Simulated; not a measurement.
KF (P6_3/mmc, No. 194): the geometry relaxed with DFT PBE, scalar-relativistic, plane waves, PAW; the starting structure was generated, so it need not be a known form of this composition.

```yaml
crystal:
  lattice:
    - [3.78215, 0.00000, 0.00000]
    - [-1.89107, 3.27543, 0.00000]
    - [0.00000, 0.00000, 12.85150]
  atoms:
    - { symbol: K, position: [0.00000, 0.00000, 0.00000] }
    - { symbol: F, position: [0.66667, 0.33333, 0.12336] }
    - { symbol: K, position: [0.33333, 0.66667, 0.25000] }
    - { symbol: F, position: [0.66667, 0.33333, 0.37664] }
    - { symbol: K, position: [0.00000, 0.00000, 0.50000] }
    - { symbol: F, position: [0.33333, 0.66667, 0.62336] }
    - { symbol: K, position: [0.66667, 0.33333, 0.75000] }
    - { symbol: F, position: [0.33333, 0.66667, 0.87664] }
```

Q: What will a Z-contrast image along [100] show? Simulation: incoherent imaging, intensity Z^1.7 per atom, probe width 0.97 Å, thin sample. The probe carries 15 % of its weight in a tail 2.5 times as wide.

A: The columns repeat on a rectangular net of 3.28 × 12.85 Å (plane group p2mg). The brightest columns hold 1 K per repeat; in falling brightness follow 1 F (about 30 %). Brightness is counted from the darkest point of the image. The closest visible columns (K and F) are 1.92 Å apart in projection. Along the beam the structure repeats every 3.78 Å (by the cell; the image doesn't show it).

```
column  atoms along the beam per repeat  peak brightness
     K                              1 K            100 %
     F                              1 F             30 %
```

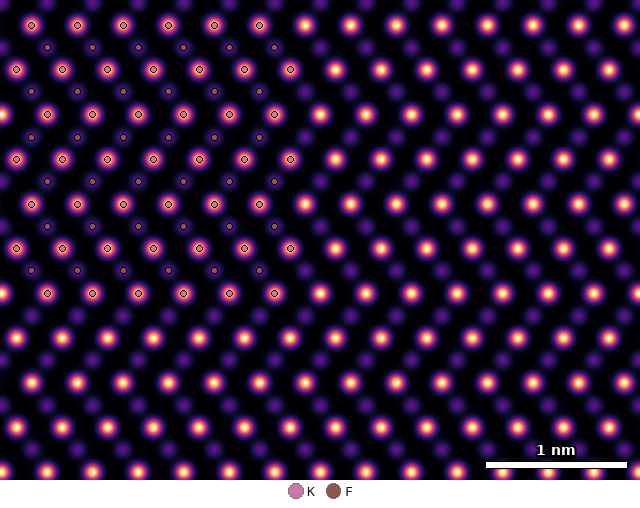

The simulated image, with the columns of the model marked in one corner.

The PBE cell relaxation behind this (8 atoms in its input) took 64 s on one thread of Arm Neoverse V1, with a peak memory of 0.44 GiB. Command: `dft run input.yaml --threads 1 --pin off --max-ram 2560MiB --backend cpu --events-out ev --progress --plain --runs-dir out`. The host was shared, and the program was a development build.
